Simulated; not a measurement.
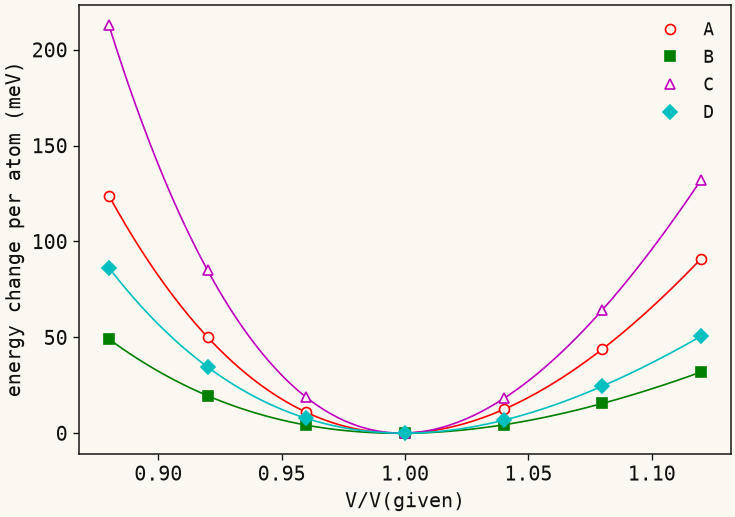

The plot gives the computed energy change per atom against V/V(given), with one curve for each element, for Ag, In, Pt and V (all in space group P6_3/mmc (No. 194)). The labels are replaced by letters.

Calculation: plane-wave DFT, scalar-relativistic PAW made under PBE with cores redone for the functional, no dispersion; the given relaxed cell is scaled uniformly, energy at zero smearing counts from the unscaled cell, pressure at the given Fermi-Dirac smearing is positive in compression. Level: revPBE, no spin polarisation.

- wave cutoff: 420 eV
- smearing width: 0.1 eV

**Which letter stands for which compound?**

A: V; B: In; C: Pt; D: Ag.

Time and hardware: 28 timed runs behind this (revPBE equation of state) took 0.94 to 2.7 s of wall time each (median 1.6 s), on 2 threads of Arm Neoverse V2 (where recorded). Some shared hosts; development build.
